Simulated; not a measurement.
## CeAs: geometry relaxation (part 1 of 5)

CeAs (4 atoms in the cell), computed with DFT, PBE, plane waves, PAW, Ueff = 8 eV on Ce f.

The structure is a generated one, with these elements put on the sites of a known structure type; it need not be a known phase. The run did not end well. Figures and captions count atoms from 1; the log counts them from 0 in places.

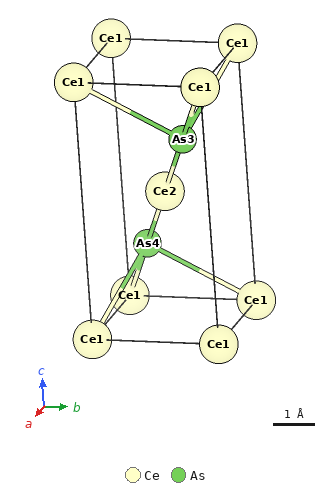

Fig. 1: The starting structure (ball-and-stick view of the reduced cell, seen slightly off an axis; atoms are numbered from 1 in the order of the input). Near neighbours in the crystal (not all of them lie inside the picture): Ce has 6 As at 3.03 Å; As has 6 Ce at 3.03 Å.

### Input file
```yaml
crystal:
  lattice:
    - [6.05809996, 3.02904998, 3.02904998]
    - [3.02904998, 6.05809996, 3.02904998]
    - [3.02904998, 3.02904998, 6.05809996]
  atoms:
    - { symbol: Ce, position: [0.0, 0.0, 0.0], spin: 1.0 }
    - { symbol: Ce, position: [0.5, 0.5, 0.5], spin: -1.0 }
    - { symbol: As, position: [0.25, 0.25, 0.25] }
    - { symbol: As, position: [0.75, 0.75, 0.75] }
kpoints:
  mp_grid: { grid: [5, 5, 5], shift: [0, 0, 0] }
magnetization:
  spin_polarized: true
scf:
  occupations: { method: tetrahedron }
hamiltonian:
  pseudopotentials: { kind: paw }
  xc: pbe
  hubbard: { sites: [{ species: Ce, l: f, u_eff: 8.0 }], double_counting: fll }
basis:
  ecutwfc: 420
output:
  forces: true
  stress: true
  eigenvalues: true
relax:
  max_steps: 40
  cell: {}
```

Hardware: 1 thread of Arm Neoverse V1, 24 GiB of memory available, shared host.

Launched with:
```bash
dft run input.yaml --threads 1 --pin off --max-ram 2560MiB --backend cpu --events-out ev --progress --plain --runs-dir out
```

### The program's output
```
Warning: relax: with tetrahedron occupations the Hellmann–Feynman forces and the energy need not agree along the walk (scf.occupations.method in the input reference, under Limitations); prefer a smearing scheme for the relaxation and re-run the relaxed geometry with tetrahedron occupations for the final energies/DOS
Warning: output.forces, output.stress, relax.cell or npt_langevin: where a Kohn–Sham band that disperses or a degenerate level is filled in part under the method tetrahedron, the forces or the stress that this run publishes need not agree with its energy (scf.occupations.method in the input reference, under Limitations); prefer a smearing scheme for the forces or the stress
basis.fft_grid_basis auto: the FFT boxes are laid along the combinations [[1, 0, -1], [0, 1, -1], [0, 0, 1]] of the cell's own vectors, 4.284, 4.284 and 7.420 Å long. The dense box has 30×30×50 points. Along the cell's own vectors, as sized, it would have 50×50×50, 2.78 times as many. Of the 12 symmetry operations that the crystal satisfies within crystal.symmetry.tolerance (time reversal apart; of a slab, those that keep its plane) the dense box along the cell's own vectors carries 12, and the one as laid loses 8 of those. basis.fft_grid_basis: typed keeps the cell's own vectors: state it where this run's energies or levels are differenced outside the engine with another run's, or held beside a run that keeps those vectors.
Ce: projections on atomic orbitals take those of the free atom [Kr 4d10] 4f1 5s2 5p6 5d1 6s2, of charge +0.00 (hamiltonian.pseudopotentials.projection_atoms); the dataset's partial waves leave at most 1.4e-5 of an orbital's norm unspanned inside its sphere
As: projections on atomic orbitals take those of the free atom [Ar] 3d10 4s2 4p3, of charge +0.00 (hamiltonian.pseudopotentials.projection_atoms); the dataset's partial waves leave at most 1.7e-6 of an orbital's norm unspanned inside its sphere
band count auto-derived: 46, from the close of a first SCF at 34 (N_el = 54.0; filled up to band 27; 34 by the electrons, moments and atoms)
Engine: dft, aarch64-unknown-linux-gnu
Pseudopotentials: kind: paw
Pseudopotential: Ce, paw, valence charge 12, recommended cutoff 420 eV (normal), Ce.paw
Pseudopotential: As, paw, valence charge 15, recommended cutoff 420 eV (normal), As.paw
Functional definition: PBE
  parameter kappa = 0.804
  parameter beta = 0.06672455060314922
  exchange = pbe_x(kappa = kappa, mu = beta*pi^2/3)
  correlation = pbe_c(beta = beta)
Crystal: 4 atoms, lattice volume = 111.168 Å³
Basis set: ecut = 420 eV, 2135 PW (Γ), FFT grids on a1−a3, a2−a3, a3, exchange–correlation on 60×60×100 points (8 copies of the dense FFT grid, shifted against one another)
Bands: 34, of which v1, the nominal top of the filled ones, is band 27 counted from 1 (26 counted from 0)
Symmetry: 12 space group operations
Space group: R-3m (ITA 166), of the structure as read, at distance tolerance 4.8e-5 Å
Magnetic group: BNS 166.102 (UNI 1332), of the structure as read, at distance tolerance 4.8e-5 Å
k-points: 19 of 125
Non-local potential: Ce, projectors of the file, l = 0: 3, l = 1: 2, l = 2: 2, l = 3: 3
Non-local potential: As, projectors of the file, l = 0: 2, l = 1: 2, l = 2: 3, l = 3: 1
PAW form: soft (Blöchl's): semilocal exchange-correlation on the pseudo side does not see the compensation charge
PAW one-centre angular grid: Ce, 590 points (default); XC on 64 Gauss nodes
PAW one-centre angular grid: As, 590 points (default); XC on 64 Gauss nodes
Initial density: superposition of atomic densities (chi_scale 0.1, normalization cell, long waves kept (reshape's long-wave potential 0.00 eV rms))
Starting moments: Σ|m| = 2 μB on 2 of 4 sites
Starting magnetic order: antiferromagnet; a translation exchanges its spin sublattices: spin-degenerate at every k-point
Initial wavefunctions: pseudopotential atomic-orbital guess
Functional: x = pbe(κ = 0.804, μ = 0.2195149727645171), c = pbe(β = 0.06672455060314922)
SCF iter   1: F=—  HF=-22872.316207 eV  |F-HF|=—  |Δ(HF+E_count)|=         —  Δρ=9.26e-2 (↑9.26e-2 ↓9.26e-2)  dr2=2.26e1  dr2_m=3.52e-1  M=0.000 μB ∫|m|=0.473 μB  β_m=0.30  ethr=3.10e-3  ⟨swp⟩=9.8  Hψ=3248  notcnv=0
preconditioner: auto → Kerker (q_TF=auto, 2.419 Å⁻¹)  [metal: no gap  n_scr=28 (ndim 8)  ℏωp=14.9 eV  f_vac=0.001]
spin=Collinear: Kerker preconditioning applied to the charge; magnetization (m = ρ↑ − ρ↓) channel mixes plain (no charge-response kernel on spin).
SCF iter   2: F=—  HF=-22867.031829 eV  |F-HF|=—  |Δ(HF+E_count)|=    5.28e0  Δρ=6.73e-2 (↑6.73e-2 ↓6.73e-2)  dr2=1.17e1  dr2_m=1.76e-1  M=0.000 μB ∫|m|=0.434 μB  β_m=0.30  ethr=3.10e-3  ⟨swp⟩=5.9  Hψ=1715  notcnv=0  defer=23
SCF iter   3: F=—  HF=-22871.866690 eV  |F-HF|=—  |Δ(HF+E_count)|=    4.83e0  Δρ=3.75e-1 (↑3.75e-1 ↓3.75e-1)  dr2=3.48e2  dr2_m=6.95e1  M=0.000 μB ∫|m|=9.972 μB  β_m=1.00  ethr=3.10e-3  ⟨swp⟩=13.7  Hψ=5050  notcnv=1  defer=31
SCF iter   4: F=—  HF=-22859.299541 eV  |F-HF|=—  |Δ(HF+E_count)|=    1.26e1  Δρ=6.64e-2 (↑6.64e-2 ↓6.64e-2)  dr2=7.11e0  dr2_m=3.03e0  M=0.000 μB ∫|m|=3.184 μB  β_m=0.30  ethr=3.10e-3  ⟨swp⟩=10.3  Hψ=4099  notcnv=0  defer=26
SCF iter   5: F=—  HF=-22862.926926 eV  |F-HF|=—  |Δ(HF+E_count)|=    3.63e0  Δρ=8.41e-2 (↑8.41e-2 ↓8.41e-2)  dr2=2.56e1  dr2_m=1.92e0  M=0.000 μB ∫|m|=4.284 μB  β_m=1.00  ethr=3.10e-3  ⟨swp⟩=5.3  Hψ=1224  notcnv=0  defer=22
SCF iter   6: F=—  HF=-22863.688610 eV  |F-HF|=—  |Δ(HF+E_count)|=   7.62e-1  Δρ=5.85e-2 (↑5.85e-2 ↓5.85e-2)  dr2=1.27e1  dr2_m=6.85e-1  M=0.000 μB ∫|m|=3.910 μB  β_m=1.00  ethr=3.10e-3  ⟨swp⟩=9.4  Hψ=2513  notcnv=0  defer=40
SCF iter   7: F=—  HF=-22864.780969 eV  |F-HF|=—  |Δ(HF+E_count)|=    1.09e0  Δρ=6.11e-2 (↑6.11e-2 ↓6.11e-2)  dr2=1.44e1  dr2_m=8.70e-1  M=0.000 μB ∫|m|=4.108 μB  β_m=1.00  ethr=3.10e-3  ⟨swp⟩=7.7  Hψ=1590  notcnv=0  defer=41
SCF iter   8: F=—  HF=-22865.081027 eV  |F-HF|=—  |Δ(HF+E_count)|=   3.00e-1  Δρ=5.91e-2 (↑5.91e-2 ↓5.91e-2)  dr2=1.37e1  dr2_m=7.98e-1  M=0.000 μB ∫|m|=4.168 μB  β_m=1.00  ethr=3.10e-3  ⟨swp⟩=6.5  Hψ=1187  notcnv=0  defer=42
SCF iter   9: F=—  HF=-22864.443003 eV  |F-HF|=—  |Δ(HF+E_count)|=   6.38e-1  Δρ=5.26e-2 (↑5.26e-2 ↓5.26e-2)  dr2=1.07e1  dr2_m=6.53e-1  M=0.000 μB ∫|m|=4.144 μB  β_m=1.00  ethr=3.10e-3  ⟨swp⟩=7.4  Hψ=1496  notcnv=0  defer=38
SCF iter  10: F=—  HF=-22863.715999 eV  |F-HF|=—  |Δ(HF+E_count)|=   7.27e-1  Δρ=5.76e-2 (↑5.76e-2 ↓5.76e-2)  dr2=7.29e0  dr2_m=1.97e0  M=0.000 μB ∫|m|=2.050 μB  β_m=0.30  ethr=3.10e-3  ⟨swp⟩=7.7  Hψ=1852  notcnv=0  defer=34
SCF iter  11: F=—  HF=-22863.308339 eV  |F-HF|=—  |Δ(HF+E_count)|=   4.08e-1  Δρ=1.48e-2 (↑1.48e-2 ↓1.48e-2)  dr2=1.09e-1  dr2_m=1.97e-1  M=0.000 μB ∫|m|=2.681 μB  β_m=0.30  ethr=3.10e-3  ⟨swp⟩=4.9  Hψ=1445  notcnv=0  defer=33
SCF iter  12: F=—  HF=-22863.829752 eV  |F-HF|=—  |Δ(HF+E_count)|=   5.21e-1  Δρ=2.27e-2 (↑2.27e-2 ↓2.27e-2)  dr2=1.61e0  dr2_m=1.92e-1  M=0.000 μB ∫|m|=2.200 μB  β_m=0.30  ethr=2.01e-4  ⟨swp⟩=5.1  Hψ=1346  notcnv=0  defer=34
Mixer restart at iter 12: flushing history
spin-set hold released at iteration 12 (site moments contracting): the magnetisation degrees of freedom join the quasi-Newton model from the next iteration; the mixer history was flushed
SCF iter  13: F=—  HF=-22863.972451 eV  |F-HF|=—  |Δ(HF+E_count)|=   1.43e-1  Δρ=1.53e-2 (↑1.53e-2 ↓1.53e-2)  dr2=7.48e-1  dr2_m=8.28e-2  M=0.000 μB ∫|m|=2.207 μB  β_m=0.59  ethr=2.01e-4  ⟨swp⟩=5.5  Hψ=1406  notcnv=0  defer=33
SCF iter  14: F=—  HF=-22864.096749 eV  |F-HF|=—  |Δ(HF+E_count)|=   1.24e-1  Δρ=2.35e-3 (↑2.35e-3 ↓2.35e-3)  dr2=2.58e-2  dr2_m=8.43e-4  M=0.000 μB ∫|m|=2.165 μB  β_m=0.72  ethr=2.01e-4  ⟨swp⟩=7.6  Hψ=1712  notcnv=0  defer=33
SCF iter  15: F=—  HF=-22864.095289 eV  |F-HF|=—  |Δ(HF+E_count)|=   1.46e-3  Δρ=2.21e-3 (↑2.21e-3 ↓2.21e-3)  dr2=1.07e-2  dr2_m=1.99e-3  M=0.000 μB ∫|m|=2.192 μB  β_m=0.84  ethr=4.78e-5  ⟨swp⟩=6.6  Hψ=1597  notcnv=0  defer=33
SCF iter  16: F=—  HF=-22864.097120 eV  |F-HF|=—  |Δ(HF+E_count)|=   1.83e-3  Δρ=7.67e-4 (↑7.67e-4 ↓7.67e-4)  dr2=1.18e-3  dr2_m=2.48e-4  M=0.000 μB ∫|m|=2.188 μB  β_m=0.92  ethr=1.97e-5  ⟨swp⟩=6.9  Hψ=1631  notcnv=0  defer=33
SCF iter  17: F=—  HF=-22864.100205 eV  |F-HF|=—  |Δ(HF+E_count)|=   3.08e-3  Δρ=3.38e-4 (↑3.38e-4 ↓3.38e-4)  dr2=2.56e-4  dr2_m=4.97e-5  M=0.000 μB ∫|m|=2.185 μB  β_m=0.96  ethr=2.19e-6  ⟨swp⟩=7.6  Hψ=1770  notcnv=0  defer=34
SCF iter  18: F=—  HF=-22864.102651 eV  |F-HF|=—  |Δ(HF+E_count)|=   2.45e-3  Δρ=5.78e-4 (↑5.78e-4 ↓5.78e-4)  dr2=6.66e-4  dr2_m=1.85e-4  M=0.000 μB ∫|m|=2.200 μB  β_m=0.88  ethr=4.74e-7  ⟨swp⟩=7.8  Hψ=1825  notcnv=0  defer=35
SCF iter  19: F=—  HF=-22864.108651 eV  |F-HF|=—  |Δ(HF+E_count)|=   6.00e-3  Δρ=9.10e-4 (↑9.10e-4 ↓9.10e-4)  dr2=2.14e-3  dr2_m=3.39e-4  M=0.000 μB ∫|m|=2.219 μB  β_m=0.68  ethr=4.74e-7  ⟨swp⟩=9.5  Hψ=2086  notcnv=0  defer=35
SCF iter  20: F=—  HF=-22864.113279 eV  |F-HF|=—  |Δ(HF+E_count)|=   4.63e-3  Δρ=2.62e-4 (↑2.62e-4 ↓2.62e-4)  dr2=1.93e-4  dr2_m=2.95e-5  M=0.000 μB ∫|m|=2.228 μB  β_m=0.99  ethr=4.74e-7  ⟨swp⟩=9.8  Hψ=2315  notcnv=0  defer=36
SCF iter  21: F=—  HF=-22864.114113 eV  |F-HF|=—  |Δ(HF+E_count)|=   8.34e-4  Δρ=5.73e-4 (↑5.73e-4 ↓5.73e-4)  dr2=7.68e-4  dr2_m=1.67e-4  M=0.000 μB ∫|m|=2.215 μB  β_m=1.00  ethr=3.57e-7  ⟨swp⟩=9.1  Hψ=2017  notcnv=0  defer=33  recentre
SCF iter  22: F=—  HF=-22864.113126 eV  |F-HF|=—  |Δ(HF+E_count)|=   9.88e-4  Δρ=3.66e-4 (↑3.66e-4 ↓3.66e-4)  dr2=3.20e-4  dr2_m=6.95e-5  M=0.000 μB ∫|m|=2.195 μB  β_m=1.00  ethr=3.57e-7  ⟨swp⟩=9.5  Hψ=2046  notcnv=0  defer=32
SCF iter  23: F=—  HF=-22864.114485 eV  |F-HF|=—  |Δ(HF+E_count)|=   1.36e-3  Δρ=3.15e-4 (↑3.15e-4 ↓3.15e-4)  dr2=2.35e-4  dr2_m=5.20e-5  M=0.000 μB ∫|m|=2.217 μB  β_m=0.72  ethr=3.57e-7  ⟨swp⟩=8.4  Hψ=1958  notcnv=0  defer=34
SCF iter  24: F=—  HF=-22864.114571 eV  |F-HF|=—  |Δ(HF+E_count)|=   8.61e-5  Δρ=3.03e-4 (↑3.03e-4 ↓3.03e-4)  dr2=2.23e-4  dr2_m=4.75e-5  M=0.000 μB ∫|m|=2.217 μB  β_m=0.86  ethr=3.57e-7  ⟨swp⟩=5.1  Hψ=1108  notcnv=0  defer=33
SCF iter  25: F=—  HF=-22864.114594 eV  |F-HF|=—  |Δ(HF+E_count)|=   2.28e-5  Δρ=1.69e-4 (↑1.69e-4 ↓1.69e-4)  dr2=6.92e-5  dr2_m=1.46e-5  M=0.000 μB ∫|m|=2.213 μB  β_m=0.76  ethr=3.57e-7  ⟨swp⟩=5.2  Hψ=1072  notcnv=0  defer=32
SCF iter  26: F=—  HF=-22864.114568 eV  |F-HF|=—  |Δ(HF+E_count)|=   2.58e-5  Δρ=1.99e-5 (↑1.99e-5 ↓1.99e-5)  dr2=9.51e-7  dr2_m=2.01e-7  M=0.000 μB ∫|m|=2.209 μB  β_m=0.88  ethr=1.28e-7  ⟨swp⟩=5.4  Hψ=1063  notcnv=0  defer=33
SCF iter  27: F=—  HF=-22864.114570 eV  |F-HF|=—  |Δ(HF+E_count)|=   1.78e-6  Δρ=6.27e-6 (↑6.27e-6 ↓6.27e-6)  dr2=1.07e-7  dr2_m=1.82e-8  M=0.000 μB ∫|m|=2.208 μB  β_m=0.94  ethr=1.76e-9  ⟨swp⟩=6.6  Hψ=1516  notcnv=0  defer=33
SCF iter  28: F=-22864.114568 eV  HF=-22864.114568 eV  |F-HF|=8.66e-9  |Δ(HF+E_count)|=   1.73e-6  Δρ=2.09e-6 (↑2.09e-6 ↓2.09e-6)  dr2=1.22e-8  dr2_m=2.16e-9  M=0.000 μB ∫|m|=2.208 μB  ethr=1.85e-10  ⟨swp⟩=6.4  Hψ=2393  notcnv=0
SCF 1, on 34 bands, converged in 28 iterations: F = -22864.114568 eV; the run's SCF on all bands comes behind
  greatest PAW one-centre occupation: 0.999 electrons in one spin orbital (limit 2), on the As atom at site 3 (counted from 0), in its partial waves of l = 2
Bands: 46, of which v1, the nominal top of the filled ones, is band 27 counted from 1 (26 counted from 0)
Initial density: handed on by an earlier stage of this run
Starting moments: Σ|m| = 2 μB on 2 of 4 sites; this step starts from the density that it was given
iter 1 solved again at ethr=1.48e-8 eV; its pass at ethr=3.10e-3 eV (dr2=8.01e-6 eV) is discarded
SCF iter   1: F=—  HF=-22864.114565 eV  |F-HF|=—  |Δ(HF+E_count)|=         —  Δρ=1.97e-6 (↑1.97e-6 ↓1.97e-6)  dr2=1.13e-8  dr2_m=1.91e-9  M=0.000 μB ∫|m|=2.208 μB  β_m=0.30  ethr=1.48e-8  ⟨swp⟩=5.4  Hψ=7052  notcnv=0
preconditioner: auto → Kerker (q_TF=auto, 2.419 Å⁻¹)  [metal: no gap  n_scr=28 (ndim 8)  ℏωp=19.3 eV  f_vac=0.002]
spin=Collinear: Kerker preconditioning applied to the charge; magnetization (m = ρ↑ − ρ↓) channel mixes plain (no charge-response kernel on spin).
SCF iter   2: F=—  HF=-22864.114568 eV  |F-HF|=—  |Δ(HF+E_count)|=   3.46e-6  Δρ=8.36e-7 (↑8.36e-7 ↓8.36e-7)  dr2=2.29e-9  dr2_m=3.06e-10  M=0.000 μB ∫|m|=2.208 μB  β_m=0.40  ethr=2.09e-11  ⟨swp⟩=4.1  Hψ=2408  notcnv=0
SCF iter   3: F=—  HF=-22864.114568 eV  |F-HF|=—  |Δ(HF+E_count)|=   9.21e-8  Δρ=1.90e-7 (↑1.90e-7 ↓1.90e-7)  dr2=2.10e-10  dr2_m=5.26e-12  M=0.000 μB ∫|m|=2.208 μB  β_m=0.63  ethr=4.23e-12  ⟨swp⟩=4.6  Hψ=1920  notcnv=0
SCF iter   4: F=—  HF=-22864.114568 eV  |F-HF|=—  |Δ(HF+E_count)|=   5.10e-8  Δρ=1.69e-7 (↑1.69e-7 ↓1.69e-7)  dr2=1.07e-10  dr2_m=9.89e-12  M=0.000 μB ∫|m|=2.208 μB  β_m=0.71  ethr=1.00e-12  ⟨swp⟩=5.0  Hψ=2736  notcnv=0
SCF iter   5: F=-22864.114568 eV  HF=-22864.114568 eV  |F-HF|=3.64e-12  |Δ(HF+E_count)|=   5.36e-8  Δρ=6.84e-8 (↑6.84e-8 ↓6.84e-8)  dr2=1.59e-11  dr2_m=1.60e-12  M=0.000 μB ∫|m|=2.208 μB  ethr=1.00e-12  ⟨swp⟩=3.7  Hψ=3624  notcnv=0
SCF 2 converged in 5 iterations: F = -22864.114568 eV  dr2 = 1.59e-11
relax step   1: F+E_penalty+E_count = -22864.11456822 eV  Δ(F+E_penalty+E_count) = +0.000e0 eV  max|allowed force component| = 2.419e-29 eV/Å  Δτ_max = 0.0000 Å  P = +1.038 GPa  Ω = 111.168 Å³  (33 SCF iters, accepted)
Crystal: 4 atoms, lattice volume = 114.683 Å³
Basis set: ecut = 420 eV, 2233 PW (Γ), FFT grids on a1−a3, a2−a3, a3, exchange–correlation on 60×60×100 points (8 copies of the dense FFT grid, shifted against one another)
Initial wavefunctions: those handed on with the density
iter 1 solved again at ethr=6.34e-5 eV; its pass at ethr=3.10e-3 eV (dr2=3.42e-2 eV) is discarded
```

Run time: the run behind this (4 atoms in its input) was stopped at its time limit after 20 min of wall time on one thread of Arm Neoverse V1. The machine was shared with other jobs. The program was a development build.
